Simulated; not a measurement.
**BiPd: one change and its effect**

System: BiPd (4 atoms in the cell).
Method of the first run: DFT with r2SCAN, PAW plane waves, no spin polarisation.

The structure is a generated one, with these elements put on the sites of a known structure type; it need not be a known phase. Text and figures count atoms from 1; the logs count them from 0 in places.

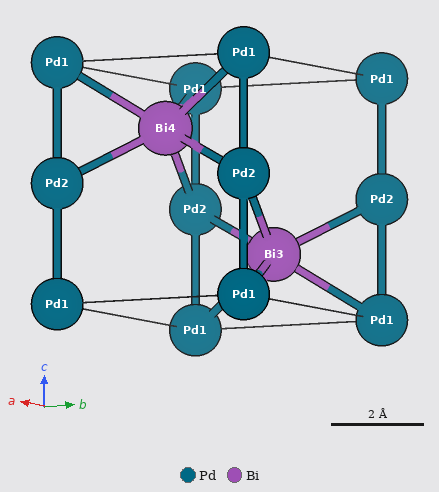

**Figure 1.** The structure as given in the input (ball-and-stick view of the cell of the calculation, seen at an oblique angle; atoms are numbered from 1 in the order of the input). Near neighbours in the crystal (not all of them lie inside the picture): Pd has 6 Bi at 2.80 Å and 2 Pd at 2.70 Å; Bi has 6 Pd at 2.80 Å.

Input file, the first run:
```yaml
crystal:
  lattice:
    - [4.247976, 0.0, 0.0]
    - [-2.123988, 3.678855, 0.0]
    - [0.0, 0.0, 5.404725]
  atoms:
    - { symbol: Pd, position: [0.0, 0.0, 0.0] }
    - { symbol: Pd, position: [0.0, 0.0, 0.5] }
    - { symbol: Bi, position: [0.33333, 0.66667, 0.25] }
    - { symbol: Bi, position: [0.66666, 0.33333, 0.75] }
  symmetry: { tolerance: 0.0003 }
kpoints:
  mp_grid: { grid: [5, 5, 4], shift: [0, 0, 0] }
magnetization:
  spin_polarized: false
scf:
  occupations: { method: fermi_dirac }
hamiltonian:
  pseudopotentials: { kind: paw }
  xc: r2scan
basis:
  ecutwfc: 500
output:
  forces: true
  stress: true
  eigenvalues: true
```

Launched with:
```bash
dft run input.yaml --threads 1 --pin off --max-ram 2560MiB --backend cpu --events-out ev --progress --plain --runs-dir out
```

Hardware: 1 thread of an x86-64 CPU, shared host.

Output, shortened to warnings, some set-up lines, iterations and results (the first run):
```
Warning: the atoms were moved onto the symmetric positions of the space group found under crystal.symmetry.tolerance 3.0e-4 (fractional; no operation is sought that the atoms, as they stand in a round, miss by more than twice it, and no atom is moved by as much as it), and the run uses the moved positions. Before a round's move an operation carried an atom to 3.19e-5 Å from where it should land, …
Basis set: ecut = 500 eV, 2197 PW (Γ), exchange–correlation on 128×128×160 points (64 copies of the dense FFT grid, shifted against one another)
Symmetry: 24 space group operations
k-points: 15 of 100
Initial density: superposition of atomic densities (neutral atoms: chi_scale 0, normalization atom), corrected by the library's trained network
[...]
SCF iter   1: F=—  HF=-38794.622561 eV  |F-HF|=—  |Δ(HF+E_count)|=         —  Δρ=9.53e-3  dr2=5.27e-2  dr2_τ=2.15e-2  ethr=1.77e-3  ⟨swp⟩=6.5  Hψ=2408  notcnv=0  defer=4
SCF iter   2: F=—  HF=-38794.648846 eV  |F-HF|=—  |Δ(HF+E_count)|=   2.63e-2  Δρ=2.40e-3  dr2=4.60e-3  dr2_τ=7.25e-4  ethr=7.98e-5  ⟨swp⟩=2.3  Hψ=1094  notcnv=0  defer=10
SCF iter   3: F=—  HF=-38794.648902 eV  |F-HF|=—  |Δ(HF+E_count)|=   5.59e-5  Δρ=1.18e-3  dr2=1.17e-3  dr2_τ=3.22e-5  ethr=6.97e-6  ⟨swp⟩=2.0  Hψ=1015  notcnv=0  defer=10
SCF iter   4: F=—  HF=-38794.648669 eV  |F-HF|=—  |Δ(HF+E_count)|=   2.33e-4  Δρ=2.73e-4  dr2=5.85e-5  dr2_τ=7.69e-6  ethr=1.77e-6  ⟨swp⟩=2.7  Hψ=993  notcnv=0  defer=10
SCF iter   5: F=—  HF=-38794.648688 eV  |F-HF|=—  |Δ(HF+E_count)|=   1.90e-5  Δρ=1.28e-4  dr2=1.56e-5  dr2_τ=6.85e-7  ethr=8.86e-8  ⟨swp⟩=2.0  Hψ=932  notcnv=0  defer=10
SCF iter   6: F=—  HF=-38794.648686 eV  |F-HF|=—  |Δ(HF+E_count)|=   1.86e-6  Δρ=2.55e-5  dr2=4.45e-7  dr2_τ=1.58e-8  ethr=2.36e-8  ⟨swp⟩=2.0  Hψ=728  notcnv=0  defer=10
SCF iter   7: F=-38794.648686 eV  HF=-38794.648686 eV  |F-HF|=8.35e-9  |Δ(HF+E_count)|=   1.92e-7  Δρ=3.13e-6  dr2=6.28e-9  dr2_τ=2.65e-10  ethr=1.52e-10  ⟨swp⟩=9.2  Hψ=3060  …
SCF 1 converged in 7 iterations: F = -38794.648686 eV  dr2 = 6.28e-9
SCF converged after 7 iterations
Free energy (F): -38794.648686 eV
Harris-Foulkes:  -38794.648686 eV  (|F-HF|=8.35e-9)
Internal energy: -38794.575809 eV  (E = F + TS)
E sigma→0 (E₀):  -38794.612247 eV
Entropy (-TS):   -0.072877 eV (-18.219 meV/atom)
Fermi energy:    15.822829 eV
--- Per-component energies (eV) ---
  E_band       = -532.777275
  E_kinetic    = 1643.034977
  E_local      = -7304.539011  (includes V_loc(G=0)·N_el)
  E_nonlocal   = 1559.680511
  E_hartree    = 2793.958981
  E_xc         = -604.489361
  E_vxc        = -782.070525  (∫ρ·V_xc dr)
  E_paw        = -28925.802745  (= ΣΔE_a)
  E_vpaw       = -1293.186829  (= ΣTr[D̂ρ^β])
  E_aug_tail   = -0.000323  (compensation charges beyond the density's cutoff)
  E_vtau       = 56.386321  (kinetic-family band-sum trace: ∫τ·v_τ [+ j·A + Jᵃ·Aᵃ] dr)
  E_ewald      = -7957.265760
  E_core_change = 0.846921  (= ΣΔE_core)
  E_smearing   = -0.072877  (= −TS)
  E_closure    = 0.000000  (closes the sum)
  Σ components = -38794.648686   (vs F -38794.648686, Δ=0.00e0)
--- Forces (eV/Å), atoms counted from 1 ---
  atom   1  Pd    -0.00000000     0.00000000     0.00000000
  atom   2  Pd    -0.00000000     0.00000000     0.00000000
  atom   3  Bi     0.00000000    -0.00000000     0.00000000
  atom   4  Bi    -0.00000000     0.00000000     0.00000000
  max |Σ_I F_I| component: 1.68e-29 eV/Å
--- Stress (GPa, compression-positive) ---
        7.361416       0.000000       0.000000
        0.000000       7.361416       0.000000
        0.000000       0.000000      11.434411
  P = ⅓ Tr σ = 8.7191 GPa (87.191 kbar)
```

For the second run the input was changed thus:
```diff
+  hubbard: { sites: [{ species: Pd, l: d, u_eff: 3.0 }], double_counting: fll }
```

How does the second run compare with the first run?

The total energies belong to different models, so their difference says nothing on which is more stable or more accurate. The pressure goes from 8.72 to 8.91 GPa. The SCF takes 9 iterations against 7. The two runs start from different initial densities, which also moves the count.

Output, shortened to warnings, some set-up lines, iterations and results (the second run):
```
Warning: the atoms were moved onto the symmetric positions of the space group found under crystal.symmetry.tolerance 3.0e-4 (fractional; no operation is sought that the atoms, as they stand in a round, miss by more than twice it, and no atom is moved by as much as it), and the run uses the moved positions. Before a round's move an operation carried an atom to 3.19e-5 Å from where it should land, …
Basis set: ecut = 500 eV, 2197 PW (Γ), exchange–correlation on 128×128×160 points (64 copies of the dense FFT grid, shifted against one another)
Symmetry: 24 space group operations
k-points: 15 of 100
Initial density: superposition of atomic densities (chi_scale 0.1, normalization cell, long waves of neutral atoms under a Hubbard term (reshape's long-wave potential 0.00 eV rms, cloud 2.87 Å wide))
[...]
SCF iter   1: F=—  HF=-38795.055135 eV  |F-HF|=—  |Δ(HF+E_count)|=         —  Δρ=1.02e-1  dr2=1.18e1  dr2_τ=2.58e-1  ethr=3.10e-3  ⟨swp⟩=6.7  Hψ=2410  notcnv=0  defer=2
SCF iter   2: F=—  HF=-38792.873655 eV  |F-HF|=—  |Δ(HF+E_count)|=    2.18e0  Δρ=2.13e-2  dr2=2.14e-1  dr2_τ=2.28e-1  ethr=3.10e-3  ⟨swp⟩=3.0  Hψ=1376  notcnv=0  defer=9
SCF iter   3: F=—  HF=-38793.039778 eV  |F-HF|=—  |Δ(HF+E_count)|=   1.66e-1  Δρ=1.19e-2  dr2=6.30e-2  dr2_τ=5.08e-3  ethr=3.24e-4  ⟨swp⟩=2.0  Hψ=806  notcnv=0  defer=17
SCF iter   4: F=—  HF=-38793.084183 eV  |F-HF|=—  |Δ(HF+E_count)|=   4.44e-2  Δρ=2.05e-3  dr2=2.94e-3  dr2_τ=1.64e-4  ethr=9.55e-5  ⟨swp⟩=2.0  Hψ=895  notcnv=0  defer=17
SCF iter   5: F=—  HF=-38793.085765 eV  |F-HF|=—  |Δ(HF+E_count)|=   1.58e-3  Δρ=6.98e-4  dr2=3.70e-4  dr2_τ=1.55e-5  ethr=4.46e-6  ⟨swp⟩=2.0  Hψ=944  notcnv=0  defer=17
SCF iter   6: F=—  HF=-38793.085834 eV  |F-HF|=—  |Δ(HF+E_count)|=   6.94e-5  Δρ=1.19e-4  dr2=1.54e-5  dr2_τ=1.04e-6  ethr=5.60e-7  ⟨swp⟩=2.4  Hψ=1053  notcnv=0  defer=17
SCF iter   7: F=—  HF=-38793.085849 eV  |F-HF|=—  |Δ(HF+E_count)|=   1.46e-5  Δρ=5.98e-5  dr2=4.19e-6  dr2_τ=1.81e-7  ethr=2.34e-8  ⟨swp⟩=2.0  Hψ=1034  notcnv=0  defer=17
SCF iter   8: F=—  HF=-38793.085849 eV  |F-HF|=—  |Δ(HF+E_count)|=   1.44e-7  Δρ=9.89e-6  dr2=1.27e-7  dr2_τ=1.87e-9  ethr=6.34e-9  ⟨swp⟩=2.0  Hψ=755  notcnv=0  defer=17
SCF iter   9: F=-38793.085849 eV  HF=-38793.085849 eV  |F-HF|=1.48e-9  |Δ(HF+E_count)|=   3.72e-8  Δρ=2.58e-6  dr2=9.31e-9  dr2_τ=8.00e-11  ethr=1.52e-10  ⟨swp⟩=8.4  Hψ=2510  …
SCF 1 converged in 9 iterations: F = -38793.085849 eV  dr2 = 9.31e-9
SCF converged after 9 iterations
Free energy (F): -38793.085849 eV
Harris-Foulkes:  -38793.085849 eV  (|F-HF|=1.48e-9)
Internal energy: -38793.012671 eV  (E = F + TS)
E sigma→0 (E₀):  -38793.049260 eV
Entropy (-TS):   -0.073178 eV (-18.295 meV/atom)
Fermi energy:    15.571918 eV
--- Per-component energies (eV) ---
  E_band       = -545.268782
  E_kinetic    = 1646.646035
  E_local      = -7322.038203  (includes V_loc(G=0)·N_el)
  E_nonlocal   = 1561.646857
  E_hartree    = 2808.131640
  E_xc         = -604.793720
  E_vxc        = -782.495706  (∫ρ·V_xc dr)
  E_hubbard    = 1.420314  (on-site DFT+U / exact-exchange correction)
  E_vhub       = -25.617994  (the Hubbard potential's part of the band-sum identity)
  E_paw        = -28927.606433  (= ΣΔE_a)
  E_vpaw       = -1296.098691  (= ΣTr[D̂ρ^β])
  E_aug_tail   = -0.000322  (compensation charges beyond the density's cutoff)
  E_vtau       = 56.428865  (kinetic-family band-sum trace: ∫τ·v_τ [+ j·A + Jᵃ·Aᵃ] dr)
  E_ewald      = -7957.265760
  E_core_change = 0.846921  (= ΣΔE_core)
  E_smearing   = -0.073178  (= −TS)
  E_closure    = 0.000000  (closes the sum)
  Σ components = -38793.085849   (vs F -38793.085849, Δ=0.00e0)
--- Forces (eV/Å), atoms counted from 1 ---
  atom   1  Pd     0.00000000     0.00000000     0.00000000
  atom   2  Pd     0.00000000     0.00000000     0.00000000
  atom   3  Bi    -0.00000000     0.00000000     0.00000000
  atom   4  Bi     0.00000000    -0.00000000     0.00000000
  max |Σ_I F_I| component: 2.31e-18 eV/Å
--- Stress (GPa, compression-positive) ---
        7.287159       0.000000       0.000000
        0.000000       7.287159       0.000000
        0.000000       0.000000      12.153798
  P = ⅓ Tr σ = 8.9094 GPa (89.094 kbar)
Occupation matrices written to [file]
```

The two runs side by side:

| quantity | the first run | the second run |
| --- | --- | --- |
| outcome | converged | converged |
| free energy per atom (eV) | −9698.6622 | −9698.2715 |
| energy per atom, smearing taken to zero (eV) | −9698.6531 | −9698.2623 |
| pressure (GPa) | 8.72 | 8.91 |
| largest force (eV/Å) | 0.000 | 0.000 |
| SCF iterations | 7 | 9 |
| irreducible k-points | 15 | 15 |
| plane waves at Γ | 2197 | 2197 |
| wall time (shared host) | 3.5 s | 4.9 s |

For both runs: Warnings: the structure was made exactly symmetric. Spin–orbit coupling is left out, which matters for Bi. For the first run: The cell is under a pressure of 8.7 GPa at this level, so it is not at its volume of zero pressure. For the second run: The cell is under a pressure of 8.9 GPa at this level, so it is not at its volume of zero pressure.
